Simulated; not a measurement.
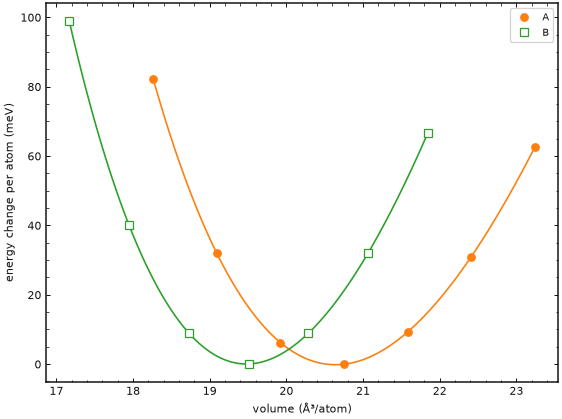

The figure compares two calculations of the energy against volume, each curve from its own zero. The first is for As, space group Pm-3m (No. 221).

The cell holds 1 atom.

Method: plane-wave DFT, scalar-relativistic PAW made under PBE with cores redone for the functional, no dispersion; the given relaxed cell is scaled uniformly, energy at zero smearing counts from the unscaled cell, pressure at the given Fermi-Dirac smearing is positive in compression. Level: revPBE, no spin polarisation.

wave cutoff 420 eV; smearing width 0.1 eV; k mesh 13×13×13.

In the second, the level changes from revPBE to PBEsol, each curve being scaled from that level's own relaxed cell.

Which of A and B is the second calculation, and what did the change do?

B. The equilibrium volume falls from 20.64 to 19.48 Å³/atom (−5.6 %) and the bulk modulus rises from 76.6 to 91.6 GPa (+20 %).

V0 and the bulk modulus come from third-order Birch–Murnaghan fits.

Wall time of the runs: revPBE equation of state (7 runs), 0.42 to 0.59 s each; PBEsol equation of state (7 runs), 0.73 to 0.97 s each. They ran on 2 threads (processor not recorded). This isn't a like-for-like benchmark. The program was a development build.
